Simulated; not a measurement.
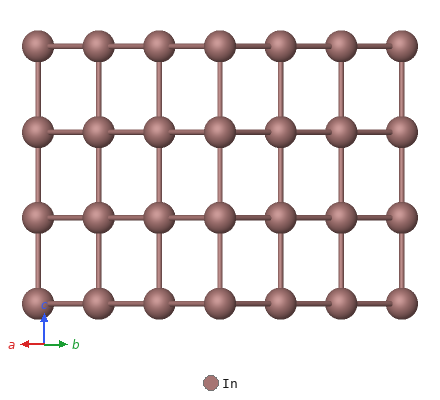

The structure, seen along [110]; the drawing may span several cells.

Given this structure, the input geometry of an electronic-structure calculation (not necessarily at equilibrium); the starting structure was generated, so it need not be a known form of this composition, written in its standard cell:

```cif
data_structure
_symmetry_space_group_name_H-M 'P 1'
_symmetry_Int_Tables_number 1
_cell_length_a 3.1424
_cell_length_b 3.1424
_cell_length_c 3.1424
_cell_angle_alpha 90.000
_cell_angle_beta 90.000
_cell_angle_gamma 90.000
_cell_volume 31.03
loop_
_atom_site_label
_atom_site_type_symbol
_atom_site_fract_x
_atom_site_fract_y
_atom_site_fract_z
_atom_site_occupancy
In1 In 0.00000 0.00000 0.00000 1
```

Q: Predict the [110] zone-axis pattern (200 kV, kinematic, B = 0.5 Å²).

A: The spots form a rectangular net whose two shortest vectors correspond to d = 3.14 Å and 2.22 Å, 90.0° apart. They are 0 0 1 and 1 -1 0. The pattern has symmetry 2mm. No reflection of this zone is absent.

Strongest reflections with d > 0.84 Å, one of each family (|F|² from tabulated Gaussian fits of the electron scattering factors, times a small damping for the curvature of the Ewald sphere):

| hkl | d (Å) | I (strongest = 100) |
| --- | --- | --- |
| 0 0 1 | 3.142 | 100 |
| 1 -1 0 | 2.222 | 59 |
| 1 -1 1 | 1.814 | 41 |
| 0 0 2 | 1.571 | 30 |
| 1 -1 2 | 1.283 | 19 |
| 2 -2 0 | 1.111 | 13 |

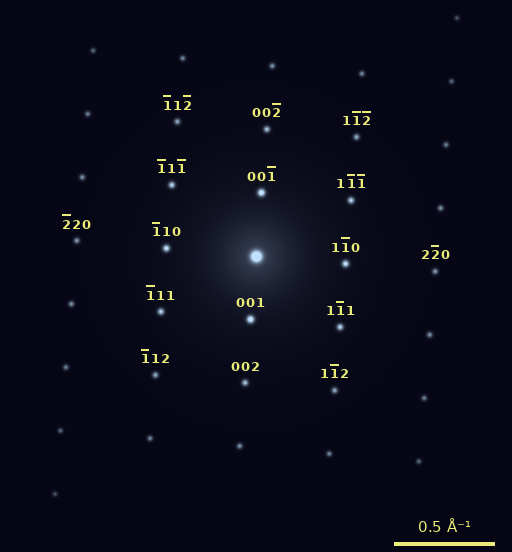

Calculated pattern, seen from the source side with [110] pointing towards the source.

The calculation behind this needed 1.3 s of wall time on 2 threads of Intel Xeon Platinum 8488C (Sapphire Rapids). Launch command: `dft run input.yaml --threads 2 --pin off --max-ram 5120MiB --backend cpu --events-out ev --progress --plain --runs-dir out`. The host was shared, and the program was a development build.
